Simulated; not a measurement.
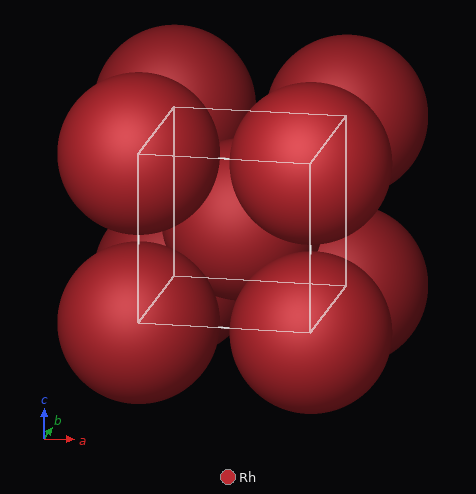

The crystal in a space-filling representation, seen slightly off an axis. The lines enclose the conventional unit cell; boundary atoms appear with their images.

Rh, body-centred cubic (W type), space group Im-3m (No. 229), a = 3.070 Å, b = 3.070 Å, c = 3.070 Å, α = 90.00°, β = 90.00°, γ = 90.00°. The model was built from a structure type filled with this element by a generator (whether the element takes this form wasn't checked). Earlier steps of the study may have refined or changed the cell and positions. The program was used for an electronic-structure calculation on it.

This one geometry was computed with an electronic-structure code (DFT, plane waves, PAW) at three levels of theory: PBE with spin-orbit coupling, r2SCAN and PBE.

> Which level gives the highest pressure at this volume, and what does that say about its equilibrium volume?

Highest: PBE with spin-orbit coupling (0.1 GPa) and PBE (-0.1 GPa), which points to the largest equilibrium volume. Lowest, with the smallest volume: r2SCAN (-6.3 GPa). Levels within 0.5 GPa of each other can't be told apart.

> How does the band gap change with the level of theory?

All levels give a metal.

> Collect the results in a table.

| level | cutoff (eV) | k-mesh of the run's cell | gap (eV) | pressure (GPa) |
| --- | --- | --- | --- | --- |
| PBE with spin-orbit coupling | 600 | 20×20×20 | metal | 0.1 |
| r2SCAN | 500 | 20×20×20 | metal | -6.3 |
| PBE | 600 | 20×20×20 | metal | -0.1 |

Gaps are taken on the k-mesh, the band path or extra points of each run.

Wall times: r2SCAN single point, 2.4 s on 2 threads; PBE single point with spin-orbit coupling, 8 s on 4 threads; PBE single point, 14 s on 2 threads. The processor wasn't recorded. The times give a sense of scale, and aren't a controlled comparison. The program was a development build.
